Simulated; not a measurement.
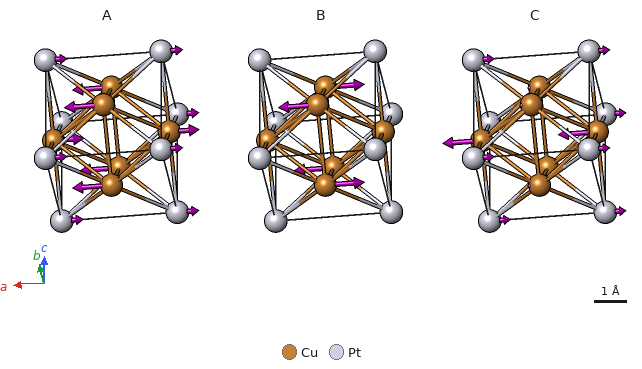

Modes of solid Cu₃Pt (a generated structure), space group Pm-3m (No. 221), at the zone centre (one member of each degenerate set). The purple arrows are the displacements of the atoms (eigenvector over the root of the mass), of arbitrary overall length and sign. A ball-and-stick model of the cell of the calculation, seen from a free direction.

All numbers below come from DFT PBE, scalar-relativistic, plane waves, PAW.

The frequencies depend somewhat on the k-mesh and the smearing.

Which are infrared-active and which Raman-active?

Answer. A is T₁u, infrared-active by symmetry (223 cm⁻¹). B is T₂u, silent by symmetry (neither infrared- nor Raman-active) (173 cm⁻¹). C is T₁u, infrared-active by symmetry (134 cm⁻¹). The crystal has a centre of inversion, so no mode is both. In a metal the free carriers screen the infrared response.

Timing: the PBE phonon run behind this took 57 min (wall time) on one thread of Arm Neoverse V1, with a peak memory of 1.8 GiB. The host was shared, so the time is rough. The program was a development build.
